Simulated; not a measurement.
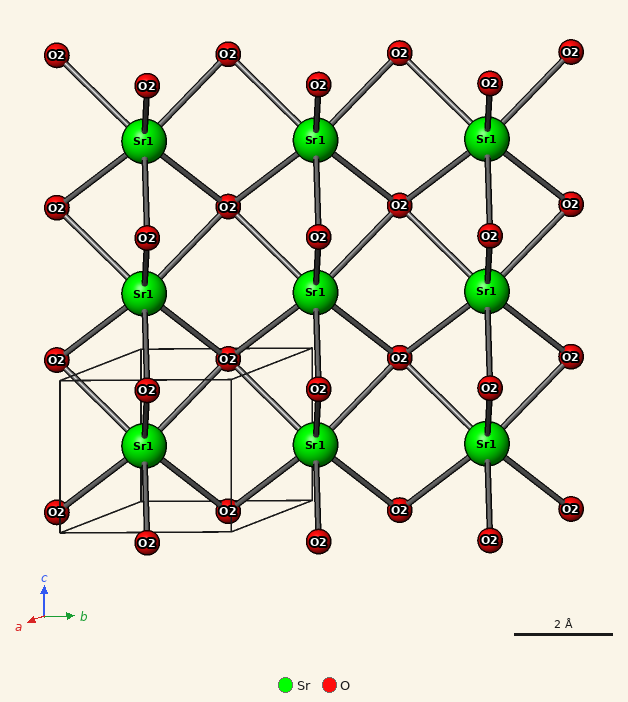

Fig. 1: The input geometry of the first run (ball-and-stick view of the cell of the calculation, repeated 1 × 3 × 3, seen at an oblique angle; bonded neighbours outside the cell are drawn too; atoms are numbered from 1 in the order of the input). Near neighbours in the crystal (not all of them lie inside the picture): Sr has 6 O at 2.59 Å; O has 6 Sr at 2.59 Å.

## SrO: a changed input and its effect

System: SrO (2 atoms in the cell).
Method of the first run: DFT, revPBE, plane waves, PAW, no spin polarisation.

The structure was made by a generator; it need not be a known phase. Text and figures count atoms from 1; the logs count them from 0 in places.

The input, the first run:
```yaml
crystal:
  lattice:
    - [3.531156232, 0.0, 0.0]
    - [-1.765578116, 3.0580710017, 0.0]
    - [0.0, 0.0, 3.2066913311]
  atoms:
    - { symbol: Sr, position: [0.6666666667, 0.3333333333, 0.5] }
    - { symbol: O, position: [0.3333333333, 0.6666666667, 0.0] }
basis:
  ecutwfc: 420
kpoints:
  mp_grid: { grid: [6, 6, 8] }
hamiltonian:
  xc: revpbe
scf:
  occupations: { method: gaussian, width: 0.02 }
  initial_density: { chi_scale: 0.3 }
output:
  forces: true
  eigenvalues: true
  stress: true
relax:
  adjacent_minimum: "off"
  f_tol: 0.01
  max_steps: 80
  cell: { stress_tol: 0.05 }
```

Launched with:
```bash
dft run input.yaml --threads 1 --pin off --max-ram 2560MiB --backend cpu --events-out ev --progress --plain --runs-dir out
```

Hardware: 1 thread of Arm Neoverse V1, 24 GiB of memory available, shared host.

Output, shortened to warnings, some set-up lines, iterations and results (the first run):
```
Basis set: ecut = 420 eV, 665 PW (Γ), exchange–correlation on 48×48×48 points (8 copies of the dense FFT grid, shifted against one another)
Symmetry: 12 space group operations
k-points: 35 of 288 (time reversal used)
Initial density: superposition of atomic densities (chi_scale 0.3, normalization cell, long waves kept (reshape's long-wave potential 0.00 eV rms))
[...]
SCF iter   1: F=—  HF=-4152.712308 eV  |F-HF|=—  |Δ(HF+E_count)|=         —  Δρ=6.13e-1  dr2=1.80e2  ethr=3.10e-3  ⟨swp⟩=7.9  Hψ=3674  notcnv=0
SCF iter   2: F=—  HF=-4161.853707 eV  |F-HF|=—  |Δ(HF+E_count)|=    9.14e0  Δρ=5.75e-1  dr2=1.04e2  ethr=3.10e-3  ⟨swp⟩=5.9  Hψ=2440  notcnv=0  defer=11
SCF iter   3: F=—  HF=-4124.216476 eV  |F-HF|=—  |Δ(HF+E_count)|=    3.76e1  Δρ=1.77e-1  dr2=1.41e1  ethr=3.10e-3  ⟨swp⟩=5.7  Hψ=1691  notcnv=0  defer=6
SCF iter   4: F=—  HF=-4120.265441 eV  |F-HF|=—  |Δ(HF+E_count)|=    3.95e0  Δρ=3.28e-2  dr2=5.11e-1  ethr=3.10e-3  ⟨swp⟩=4.2  Hψ=1363  notcnv=0  defer=1
SCF iter   5: F=—  HF=-4120.584690 eV  |F-HF|=—  |Δ(HF+E_count)|=   3.19e-1  Δρ=5.80e-2  dr2=1.54e0  ethr=3.10e-3  ⟨swp⟩=2.1  Hψ=779  notcnv=0  recentre
[... 53 lines ...]
SCF iter   3: F=—  HF=-4120.231578 eV  |F-HF|=—  |Δ(HF+E_count)|=   5.12e-9  Δρ=2.12e-6  dr2=7.15e-10  ethr=1.16e-11  ⟨swp⟩=2.7  Hψ=650  notcnv=0
SCF iter   4: F=—  HF=-4120.231578 eV  |F-HF|=—  |Δ(HF+E_count)|=   1.84e-9  Δρ=2.26e-6  dr2=1.58e-9  ethr=4.47e-12  ⟨swp⟩=2.0  Hψ=663  notcnv=0
SCF iter   5: F=-4120.231578 eV  HF=-4120.231578 eV  |F-HF|=9.09e-12  |Δ(HF+E_count)|=  2.82e-10  Δρ=1.26e-7  dr2=3.39e-12  ethr=1.00e-12  ⟨swp⟩=6.0  Hψ=2279  notcnv=0
SCF 8 converged in 5 iterations: F = -4120.231578 eV  dr2 = 3.39e-12
relax step   8: F+E_penalty+E_count = -4120.23157841 eV  Δ(F+E_penalty+E_count) = -9.502e-5 eV  max|allowed force component| = 3.701e-17 eV/Å  Δτ_max = 0.0000 Å  P = -0.001 …
basis re-selected at this cell: Δ(F+E_penalty+E_count) = -9.502e-5 eV, ΔP = +0.003 GPa vs the last step (what re-selecting the basis moved, of the pressure what is left beyond the Pulay correction that the steps carried, after the strain that the cell walked since its last selection, with what the …
SCF converged after 5 iterations
Free energy (F): -4120.231578 eV
Harris-Foulkes:  -4120.231578 eV  (|F-HF|=9.09e-12)
Internal energy: -4120.231578 eV  (E = F + TS)
E sigma→0 (E₀):  -4120.231578 eV
Fermi energy:    9.454454 eV
--- Per-component energies (eV) ---
  E_band       = -66.567269
  E_kinetic    = 421.872544
  E_local      = -896.492463  (includes V_loc(G=0)·N_el)
  E_nonlocal   = 248.442125
  E_hartree    = 246.596678
  E_xc         = -249.669006
  E_vxc        = -258.863850  (∫ρ·V_xc dr)
  E_paw        = -2857.532090  (= ΣΔE_a)
  E_vpaw       = -74.721401  (= ΣTr[D̂ρ^β])
  E_aug_tail   = 0.002395  (compensation charges beyond the density's cutoff)
  E_ewald      = -1033.388303
  E_core_change = -0.063460  (= ΣΔE_core)
  E_smearing   = -0.000000  (= −TS)
  E_closure    = -0.000000  (closes the sum)
  Σ components = -4120.231578   (vs F -4120.231578, Δ=0.00e0)
--- Forces (eV/Å), atoms counted from 1 ---
  atom   1  Sr     0.00000000     0.00000000     0.00000000
  atom   2  O      0.00000000    -0.00000000     0.00000000
  max |Σ_I F_I| component: 1.85e-17 eV/Å
--- Stress (GPa, compression-positive) ---
       -0.001995       0.000000       0.000000
        0.000000      -0.001995       0.000000
        0.000000       0.000000       0.002105
  P = ⅓ Tr σ = -0.0006 GPa (-0.006 kbar)
--- Relaxed structure (6 steps of the walk, 6 accepted, 2 SCFs on fresh bases) ---
  F+E_penalty+E_count = -4120.23157841 eV   max|allowed force component| = 3.701e-17 eV/Å   (the final SCF, on the basis selected at the relaxed cell)
  cell:  # Å, volume = 35.6615 Å³
    - [3.567205948728748, -1.1097273314708324e-33, 1.8082936616403515e-33]
    - [-1.783602974364374, 3.0892909721300654, 1.095455308147746e-18]
    - [1.6421362374917e-33, 1.1486937478967605e-18, 3.236033170511573]
  atoms:
    - { symbol: Sr, position: [0.6666666666666665, 0.33333333333333326, 0.49999999999999994] }
    - { symbol: O, position: [0.3333333333333332, 0.6666666666666665, 4.81482486096809e-35] }
```

For the second run the input was changed thus:
```diff
-  xc: revpbe
+  xc: pbe
-  initial_density: { chi_scale: 0.3 }
```

Predict how the results change.

The total energies belong to different methods, so their difference says nothing on which is more stable or more accurate. The gap on the mesh goes from 2.87 to 2.81 eV. The volume per atom goes from 17.83 to 17.33 Å³. The functional changes from revPBE to PBE. The SCF takes 26 iterations over all geometry steps against 47. On the same kind of shared host the second run took about 0.48 times as long. The two runs start from different initial densities, which also moves the count.

Output, shortened to warnings, some set-up lines, iterations and results (the second run):
```
Basis set: ecut = 420 eV, 665 PW (Γ), exchange–correlation on 48×48×48 points (8 copies of the dense FFT grid, shifted against one another)
Symmetry: 12 space group operations
k-points: 35 of 288 (time reversal used)
Initial density: superposition of atomic densities (neutral atoms: chi_scale 0, normalization atom), corrected by the library's trained network
[...]
SCF iter   1: F=—  HF=-4114.215677 eV  |F-HF|=—  |Δ(HF+E_count)|=         —  Δρ=2.32e-3  dr2=2.09e-3  ethr=1.77e-3  ⟨swp⟩=9.3  Hψ=3391  notcnv=0
SCF iter   2: F=—  HF=-4114.216713 eV  |F-HF|=—  |Δ(HF+E_count)|=   1.04e-3  Δρ=6.33e-4  dr2=6.90e-5  ethr=1.31e-5  ⟨swp⟩=2.5  Hψ=1091  notcnv=0
SCF iter   3: F=—  HF=-4114.216874 eV  |F-HF|=—  |Δ(HF+E_count)|=   1.61e-4  Δρ=2.72e-4  dr2=1.44e-5  ethr=4.31e-7  ⟨swp⟩=2.2  Hψ=662  notcnv=0
SCF iter   4: F=—  HF=-4114.216933 eV  |F-HF|=—  |Δ(HF+E_count)|=   5.91e-5  Δρ=3.11e-5  dr2=2.90e-7  ethr=9.00e-8  ⟨swp⟩=2.1  Hψ=699  notcnv=0
SCF iter   5: F=-4114.216934 eV  HF=-4114.216934 eV  |F-HF|=9.16e-9  |Δ(HF+E_count)|=   5.33e-7  Δρ=5.69e-6  dr2=7.54e-9  ethr=1.81e-9  ⟨swp⟩=2.0  Hψ=640  notcnv=0
[... 24 lines ...]
SCF iter   6: F=-4114.216957 eV  HF=-4114.216957 eV  |F-HF|=1.82e-12  |Δ(HF+E_count)|=    0.00e0  Δρ=1.26e-8  dr2=1.82e-14  ethr=1.00e-12  ⟨swp⟩=1.0  Hψ=420  notcnv=0
SCF iter   7: F=-4114.216957 eV  HF=-4114.216957 eV  |F-HF|=9.09e-13  |Δ(HF+E_count)|=    0.00e0  Δρ=3.11e-9  dr2=1.16e-15  ethr=1.00e-12  ⟨swp⟩=1.0  Hψ=420  notcnv=0
SCF iter   8: F=-4114.216957 eV  HF=-4114.216957 eV  |F-HF|=2.73e-12  |Δ(HF+E_count)|=  9.09e-13  Δρ=5.63e-10  dr2=6.64e-17  ethr=1.00e-12  ⟨swp⟩=3.0  Hψ=1362  notcnv=0
SCF 4 converged in 8 iterations: F = -4114.216957 eV  dr2 = 6.64e-17
relax step   4: F+E_penalty+E_count = -4114.21695715 eV  Δ(F+E_penalty+E_count) = -8.958e-5 eV  max|allowed force component| = 1.295e-16 eV/Å  Δτ_max = 0.0000 Å  P = +0.011 …
basis re-selected at this cell: Δ(F+E_penalty+E_count) = -8.958e-5 eV, ΔP = +0.004 GPa vs the last step (what re-selecting the basis moved, of the pressure what is left beyond the Pulay correction that the steps carried, after the strain that the cell walked since its last selection, with what the …
SCF converged after 8 iterations
Free energy (F): -4114.216957 eV
Harris-Foulkes:  -4114.216957 eV  (|F-HF|=2.73e-12)
Internal energy: -4114.216957 eV  (E = F + TS)
E sigma→0 (E₀):  -4114.216957 eV
Fermi energy:    9.608864 eV
--- Per-component energies (eV) ---
  E_band       = -62.582136
  E_kinetic    = 422.149738
  E_local      = -883.323107  (includes V_loc(G=0)·N_el)
  E_nonlocal   = 249.924032
  E_hartree    = 241.660375
  E_xc         = -249.154757
  E_vxc        = -258.894731  (∫ρ·V_xc dr)
  E_paw        = -2852.256577  (= ΣΔE_a)
  E_vpaw       = -75.761245  (= ΣTr[D̂ρ^β])
  E_aug_tail   = 0.002428  (compensation charges beyond the density's cutoff)
  E_ewald      = -1043.219088
  E_smearing   = -0.000000  (= −TS)
  E_closure    = 0.000000  (closes the sum)
  Σ components = -4114.216957   (vs F -4114.216957, Δ=0.00e0)
--- Forces (eV/Å), atoms counted from 1 ---
  atom   1  Sr     0.00000000     0.00000000    -0.00000000
  atom   2  O      0.00000000    -0.00000000     0.00000000
  max |Σ_I F_I| component: 5.55e-17 eV/Å
--- Stress (GPa, compression-positive) ---
        0.008037       0.000000       0.000000
       -0.000000       0.008037      -0.000000
        0.000000      -0.000000       0.015899
  P = ⅓ Tr σ = 0.0107 GPa (0.107 kbar)
--- Relaxed structure (3 steps of the walk, 2 accepted, 1 SCFs on fresh bases) ---
  F+E_penalty+E_count = -4114.21695715 eV   max|allowed force component| = 1.295e-16 eV/Å   (the final SCF, on the basis selected at the relaxed cell)
  cell:  # Å, volume = 34.6652 Å³
    - [3.5331388771769694, 0.0, 0.0]
    - [-1.7665694385884847, 3.059788022733683, 2.975262519000933e-20]
    - [0.0, 3.119858408196229e-20, 3.206576935073063]
  atoms:
    - { symbol: Sr, position: [0.6666666666666665, 0.33333333333333326, 0.5] }
    - { symbol: O, position: [0.3333333333333332, 0.6666666666666665, 1.4294011305999016e-35] }
```

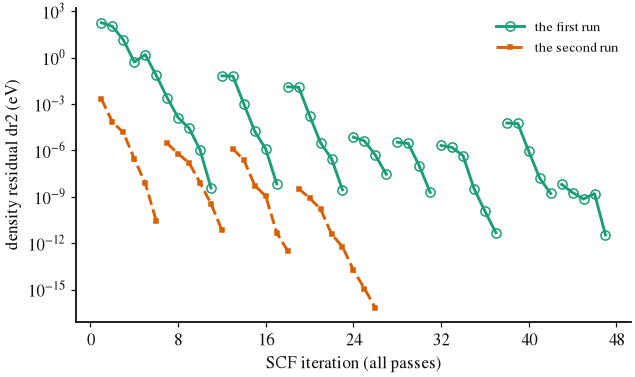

Fig. 2: Convergence of the two runs: density residual dr2 against the SCF iteration. A break in a curve parts two SCF passes. The first run takes 47 iterations in all, and the second run takes 26.

The two runs side by side:

| quantity | the first run | the second run |
| --- | --- | --- |
| outcome | converged | converged |
| free energy per atom (eV) | −2060.1158 | −2057.1085 |
| gap on the mesh (eV) | 2.87 | 2.81 |
| pressure (GPa) | 0.00 | 0.01 |
| volume per atom (Å³) | 17.83 | 17.33 |
| largest force (eV/Å) | 0.000 | 0.000 |
| SCF iterations | 47 | 26 |
| irreducible k-points | 35 | 35 |
| wall time (shared host) | 16 s | 7.7 s |
